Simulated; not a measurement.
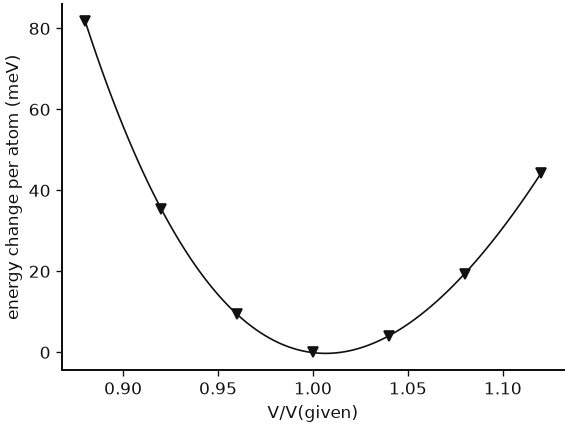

The picture above shows the energy change per atom against V/V(given).

Method: plane-wave DFT, scalar-relativistic PAW made under PBE with cores redone for the functional, no dispersion; the given relaxed cell is scaled uniformly, energy at zero smearing counts from the unscaled cell, pressure at the given Fermi-Dirac smearing is positive in compression. Level: PBEsol, no spin polarisation.

Q: For which of these solids was it computed?
A. Nb, P6_3/mmc (No. 194), 18.1 Å³/atom
B. Ge, Fm-3m (No. 225), 18.5 Å³/atom
C. Lu, Pm-3m (No. 221), 30.6 Å³/atom

A: B, Ge: energy change per atom from 0.00 meV to 81.86 meV, V0 18.64 Å³/atom, B0 71.7 GPa. The others give: Lu, energy change per atom from 0.00 meV to 50.57 meV, V0 30.59 Å³/atom, B0 31.7 GPa; Nb, energy change per atom from 0 meV to 165 meV, V0 18.02 Å³/atom, B0 173 GPa.

Run times: 21 timed runs behind this (PBEsol equation of state) took 0.74 to 1.9 s of wall time each (median 0.9 s), on 2 threads of various Arm Neoverse and Intel Xeon processors. The hosts were shared, and the program was a development build.
